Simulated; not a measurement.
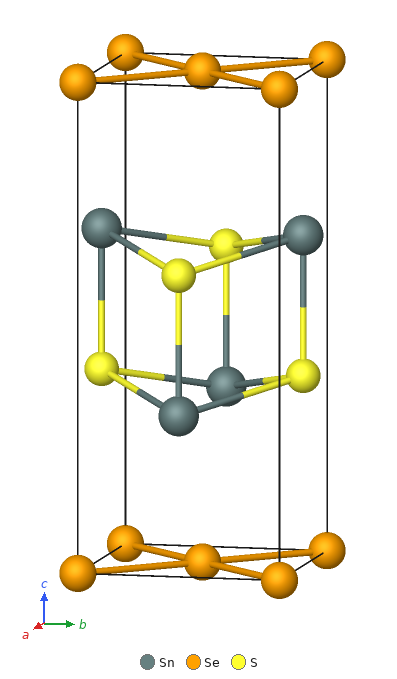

The crystal in a ball-and-stick representation, seen slightly off an axis. Atoms at the boundary of the conventional unit cell (the box) are drawn once for each face, edge or corner they touch. Cell: a = 3.92 Å, b = 3.92 Å, c = 9.41 Å, α = 90.00°, β = 90.00°, γ = 90.00°.

The cell started as a structure type filled with these elements by a generator (whether the compound takes this form wasn't checked). Earlier steps of the study may have refined or changed the cell and positions. A calculation with the program used it as input.

Q: Caption:

A: The structure is one of SnSeS. The lattice is primitive tetragonal and the space group P4/nmm (No. 129). The arrangement is known as PbFCl type. Cell content 2 Sn, 2 Se, 2 S; Z = 2. Taking every contact within bonding distance, one finds Sn 5, Se 4 and S 5.

Computed with DFT r2SCAN, scalar-relativistic, plane waves, PAW. Settings: a cutoff energy of 500 eV, k-grid 10×10×4, Gaussian smearing of 0.1 eV, no spin polarisation.

Q: How large a gap does the method give, if there is one?

A: No gap: in this calculation bands cross the Fermi level.

Q: What does a Bader analysis give?

A: Sn +1.14 e; Se -0.16 e; S -0.98 e.

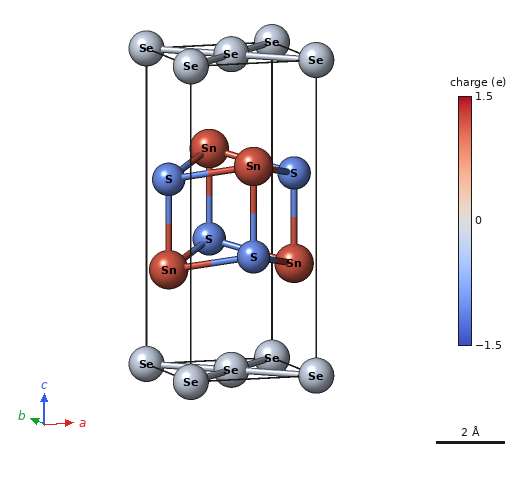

The atoms coloured by those charges. The run's cell of 6 atoms is drawn.

Q: Does the calculation find this structure at rest?

A: No. The largest force is 0.17 eV/Å, on Sn. The pressure is -1.2 GPa, so the cell would contract.

Time and hardware: the r2SCAN single point behind this (6 atoms in its input) needed 90 s of wall time on one thread of Intel Xeon 6975P-C (Granite Rapids), with a peak memory of 1.1 GiB. Launch command: `dft run input.yaml --threads 1 --pin off --max-ram 2560MiB --backend cpu --events-out ev --progress --plain --runs-dir out`. The host was shared, so the time is rough. The program was a development build.
